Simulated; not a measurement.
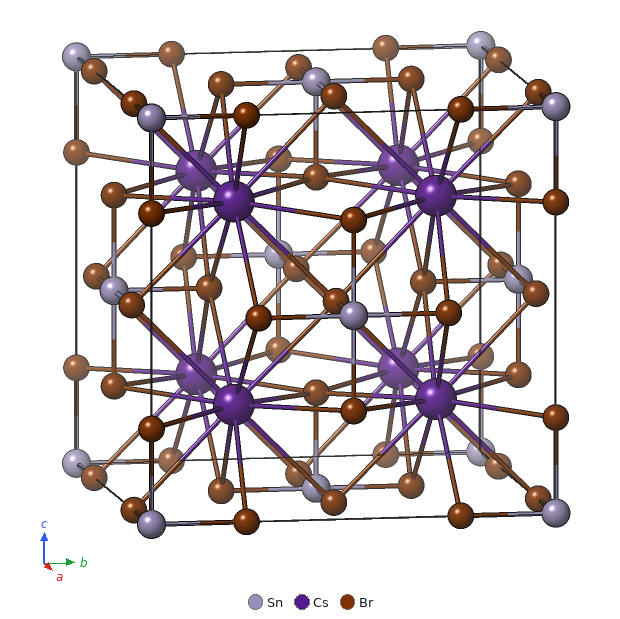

Drawn in the ball-and-stick manner and seen slightly off an axis. Lines trace the edges of the conventional unit cell. Cell: a = 10.83 Å, b = 10.83 Å, c = 10.83 Å, α = 90.00°, β = 90.00°, γ = 90.00°.

Shown is a generated cell, made by putting these elements into a known structure type (the compound may or may not exist in this form), as it stood before any relaxation. It went into a calculation with the program.

Q: Describe the arrangement of the atoms.

A: The stoichiometry is Cs$_{2}$SnBr$_{6}$. Space group Fm-3m (No. 225), lattice face-centred cubic. Counting shared atoms by their share gives 8 Cs, 4 Sn, 24 Br, or 36 atoms. About every Sn there are six Br in an octahedral arrangement at about 2.5 Å. Each Cs is bonded to twelve Br in a cuboctahedral arrangement at about 3.8 Å. About every Br there are four Cs and one Sn in a distorted square pyramidal arrangement (about 3.8 Å to Cs, 2.5 Å to Sn). With all bonds counted the structure is a three-dimensional framework. Leaving out the bonds to Cs, what remains is separate SnBr6 groups.

Electronic-structure method: unnamed code, DFT, PAW plane waves, PBEsol. Parameters: a 420 eV plane-wave basis, k-points about 0.25 Å⁻¹ apart, cold smearing of 0.024 eV, no spin polarisation.

Q: Is it conducting or gapped at this level?

A: A semiconductor at this level, with a gap of 1.86 eV on the k-mesh.

Q: How charged are the atoms, by the Bader scheme?

A: Cs +0.84 e; Sn +1.68 e; Br -0.56 e.

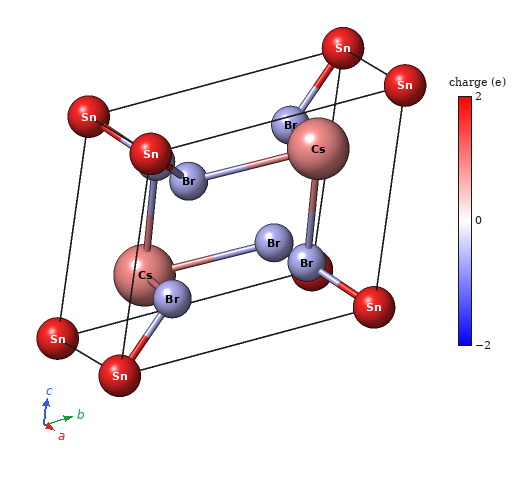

The atoms coloured by those charges. The run's cell of 9 atoms is drawn, so axes and origin can differ from the first picture.

Q: Are forces and stress small enough to call this relaxed?

A: No. The largest force is 0.82 eV/Å, on Br. The pressure is 1.9 GPa, so the cell would expand.

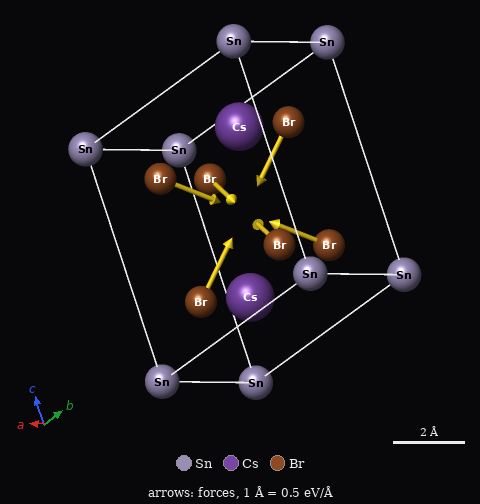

The forces as arrows. The run's cell of 9 atoms is drawn, so axes and origin can differ from the first picture.

Time and hardware: the run behind this (9 atoms in its input) took 82 s of wall time on one thread of Arm Neoverse V2. The command was `dft run input.yaml --threads 1 --pin off --max-ram 2560MiB --backend cpu --events-out ev --progress --plain --runs-dir out`. The host was shared, and the program was a development build.
